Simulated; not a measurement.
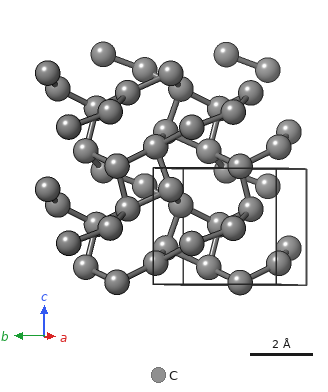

Crystalline C (a generated structure, set up in P6_522) (coarse preliminary run), before the relaxation. Style: ball-and-stick. Shown: the cell of the calculation, repeated 1 × 2 × 2 with one cell outlined, from a free direction.

Theory: DFT PBE, scalar-relativistic, plane waves, PAW.

The input:
```yaml
crystal:
  lattice:
    - [4.19141232, 0.0, 0.0]
    - [-2.09570616, 3.62986955, 0.0]
    - [0.0, 0.0, 3.7967124]
  atoms:
    - { symbol: C, position: [0.36672977, 0.29688742, 0.64940799] }
    - { symbol: C, position: [0.70311258, 0.06984235, 0.31607466] }
    - { symbol: C, position: [0.93015765, 0.63327023, 0.98274133] }
    - { symbol: C, position: [0.63327023, 0.70311258, 0.14940799] }
    - { symbol: C, position: [0.29688742, 0.93015765, 0.81607466] }
    - { symbol: C, position: [0.06984235, 0.36672977, 0.48274133] }
    - { symbol: C, position: [0.06984235, 0.70311258, 0.35059201] }
    - { symbol: C, position: [0.29688742, 0.36672977, 0.01725867] }
    - { symbol: C, position: [0.63327023, 0.93015765, 0.68392534] }
    - { symbol: C, position: [0.93015765, 0.29688742, 0.85059201] }
    - { symbol: C, position: [0.70311258, 0.63327023, 0.51725867] }
    - { symbol: C, position: [0.36672977, 0.06984235, 0.18392534] }
basis:
  ecutwfc: 420
kpoints:
  mp_grid: { grid: [6, 6, 4] }
hamiltonian:
  xc: pbe
scf:
  occupations: { method: gaussian, width: 0.1 }
  lower_state_search: "off"
output:
  forces: true
  stress: true
  eigenvalues: true
relax:
  adjacent_minimum: "off"
  f_tol: 0.04
  max_steps: 70
  cell: { stress_tol: 0.4 }
```

Command:
```bash
dft run input.yaml --threads 1 --pin off --max-ram 2560MiB --backend cpu --events-out ev --progress --plain --runs-dir out
```

Where does the relaxation end?

Over 6 accepted moves (9 points after the start) the energy falls by 3.957 eV per cell of the calculation. Largest force component: 1.3 eV/Å at the start, 0.0068 eV/Å at the end. The pressure goes from 97.24 to 0.19 GPa. The line search rejected the trial step at point 3 of the run, counted from 0. At 2 points the geometry stayed and the basis and grid were re-selected for the new cell (energy shift of 0.185 eV per cell of the calculation at most each time). The largest moves relative to the cell, 0.071 Å, are those of 12 atoms (C1, C2, C3, C4 and others). C2 goes roughly along [−3 −3 2]. The drawn cell changes as follows: a = b 4.191 → 4.450 Å (+6.2 %), c 3.797 → 4.141 Å (+9.1 %); the volume changes by +22.9 %. Among the contacts that change: C1–C5 1.549 → 1.679 Å, C1–C11 1.497 → 1.549 Å, C1–C8 1.486 → 1.518 Å. Among the angles between lasting bonds that change: C7–C3–C10 108.4° → 112.5°, C5–C3–C7 95.2° → 98.4°, C4–C3–C7 81.6° → 79.4°. The space group stays P6_522 (No. 179).

History of the run:

```csv
step,"E − E(0), meV/atom","largest force component, eV/Å","pressure, GPa","volume, Å³/atom",note
0,0.00,1.2636,97.24,4.814,
1,-233.81,0.6037,42.38,5.268,
2,-304.50,0.4590,8.05,5.694,
3,-291.45,0.9804,7.95,5.856,rejected
4,-312.39,0.1472,3.68,5.785,
5,-313.80,0.0035,0.40,5.856,
6,-313.78,0.0013,0.01,5.863,
7,-329.19,0.0117,3.21,5.863,"same geometry, new basis"
8,-329.41,0.0070,0.16,5.916,
9,-329.78,0.0068,0.19,5.916,"same geometry, new basis"
```

Final geometry:

```xyz
12
Lattice="4.4495 0.0000 0.0000 -2.2248 3.8534 0.0000 0.0000 0.0000 4.1407" Properties=species:S:1:pos:R:3 pbc="T T T"
C     0.9494    1.2011    2.7247
C     2.9346    0.2217    1.3445
C     2.7902    2.4306    4.1049
C     1.2753    2.6523    0.6543
C    -0.7099    3.6317    3.4148
C    -0.5655    1.4228    2.0346
C    -1.2753    2.6523    1.4160
C     0.5655    1.4228    0.0358
C     0.7099    3.6317    2.7963
C     3.5001    1.2011    3.4864
C     1.6593    2.4306    2.1061
C     1.5149    0.2217    0.7259
```

The end point in the same view:

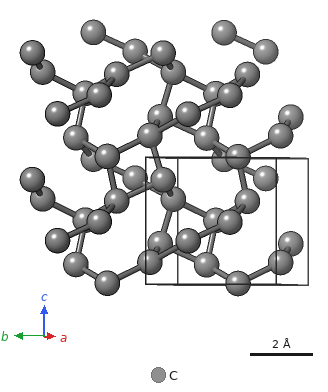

Run time: the PBE cell relaxation behind this (12 atoms in its input) took 41 s of wall time on one thread of Arm Neoverse V2, with a peak memory of 0.3 GiB. The host was shared with other jobs. The program was a development build.
